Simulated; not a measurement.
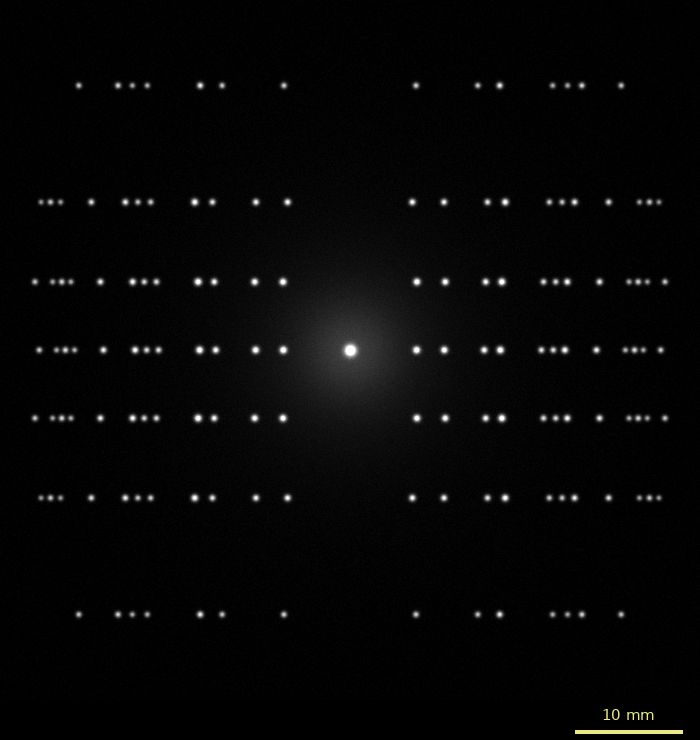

Simulated X-ray rotation photograph: Mo Kα radiation (λ = 0.7107 Å), cylindrical film of radius 28.65 mm unrolled, rotation axis vertical and normal to the beam, kinematic intensities without Lorentz or polarisation factors, the film spanning ±63° about the beam; spots down to d = 0.69 Å.

Q: Measure the layer lines and find the identity period along the axis.

A: The first layer line lies 6.4 mm from the equator, so tan ν = 0.224, sin ν = 0.219 and the period is λ/sin ν = 3.25 Å. Further lines follow at 13.9, 24.9 mm.

The crystal is Lu, space group Pm-3m (No. 221), a = 3.25 Å. Structure: the input geometry of an electronic-structure calculation (not necessarily at equilibrium); the starting structure was generated, so it need not be a known form of this composition.

Q: About which axis was it rotated?

A: About [001] (or an equivalent direction), whose length in the conventional cell is 3.251 Å.

Time and hardware: the run behind this took 3.1 s (wall time) on 2 threads (processor not recorded). The program was a development build.
